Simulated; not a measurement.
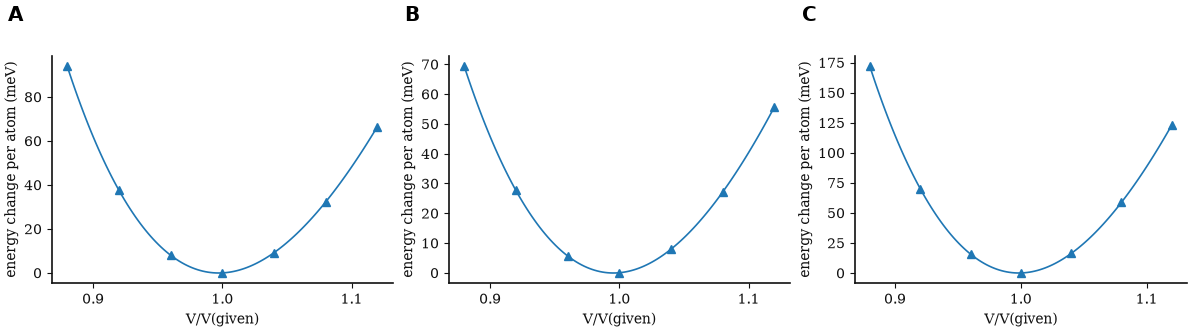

Each panel shows the energy change per atom against V/V(given) for one of these solids: As, P6_3/mmc (No. 194), 18.1 Å³/atom; Lu, Fm-3m (No. 225), 25.6 Å³/atom; Nb, P6_3/mmc (No. 194), 17.6 Å³/atom.

Method: plane-wave DFT, scalar-relativistic PAW made under PBE with cores redone for the functional, no dispersion; the given relaxed cell is scaled uniformly, energy at zero smearing counts from the unscaled cell, pressure at the given Fermi-Dirac smearing is positive in compression. Level: LDA, no spin polarisation.

Match the panels to the solids.

A is As (energy change per atom from 0.00 meV to 93.84 meV, V0 18.07 Å³/atom, B0 96.1 GPa); B is Lu (energy change per atom from 0.00 meV to 69.26 meV, V0 25.5 Å³/atom, B0 53.7 GPa); C is Nb (energy change per atom from 0 meV to 172 meV, V0 17.62 Å³/atom, B0 182 GPa).

Run times: 21 timed runs behind this took 1.2 to 14 s of wall time each (median 2.8 s), on 2 threads of Arm Neoverse N1 or Arm Neoverse V2 (where recorded). Some hosts were shared, and the program was a development build.
